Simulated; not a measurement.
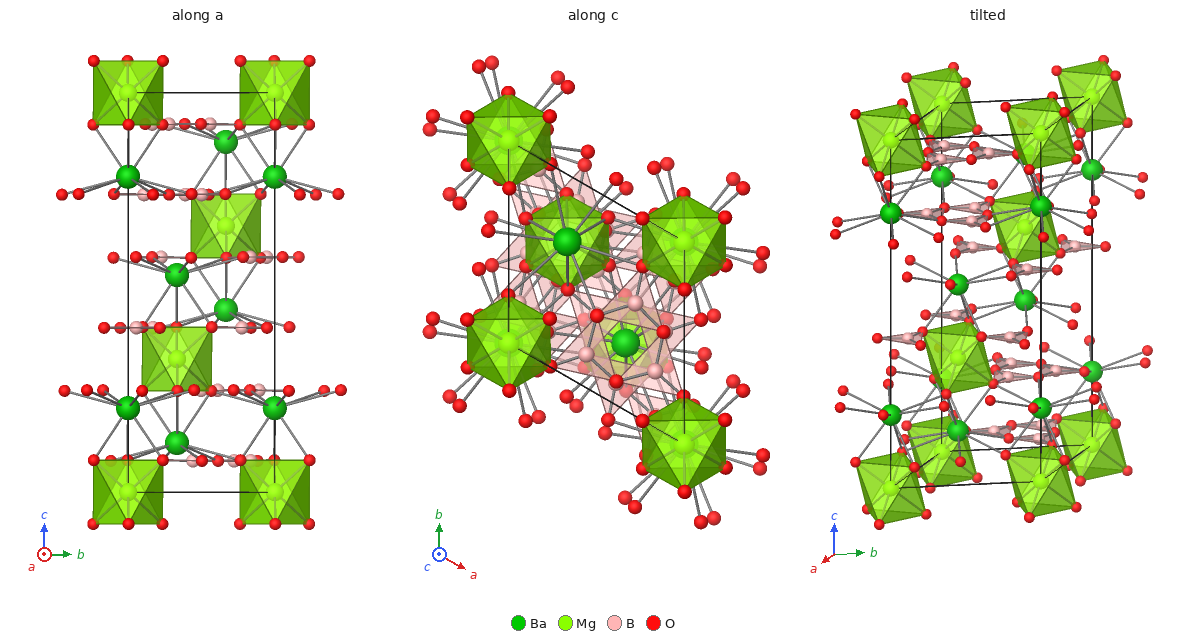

The crystal in a polyhedral representation, seen along the a axis, along the c axis and slightly off an axis. Atoms at the boundary of the conventional unit cell (the box) are drawn once for each face, edge or corner they touch. Some neighbours outside the box are added. Cell: a = 7.094 Å, b = 7.094 Å, c = 16.721 Å, α = 90.00°, β = 90.00°, γ = 120.00°.

Chemical formula Ba2MgB6O12. The atoms follow space group R-3 (No. 148); the Bravais lattice is rhombohedral (trigonal R). The cell has 63 atoms, namely 6 Ba, 3 Mg, 18 B, 36 O. The polyhedra are BO3 triangles and MgO6 octahedra; they share corners. The coordination shell of Ba holds nine O at about 2.7 to 2.9 Å. Each Mg atom is coordinated by six O in a distorted octahedral arrangement at about 2.1 Å. The neighbours of B are three O in a distorted trigonal planar arrangement at about 1.3 to 1.4 Å. O takes two kinds of site: 18f with two Ba, one Mg and one B (about 2.7 to 2.9 Å to Ba, 2.1 Å to Mg, 1.3 Å to B); 18f with two B and one Ba (about 1.4 Å to B, 2.9 Å to Ba). With all bonds counted the structure is a three-dimensional framework. Leaving out the bonds to Ba, what remains is MgB6O12 layers parallel to (001).

The structure was taken from a measured structure from the Crystallography Open Database. Earlier steps of the study may have refined or changed the cell and positions. A calculation with the program used it as input.

Cost: the run behind this (21 atoms in its input) needed 11 min of wall time on one thread of Intel Xeon Platinum 8488C (Sapphire Rapids), with a peak memory of 2.3 GiB. Command: `dft run input.yaml --threads 1 --pin off --max-ram 3072MiB --backend cpu --events-out ev --progress --plain --runs-dir out`. The host was shared with other jobs. The program was a development build.
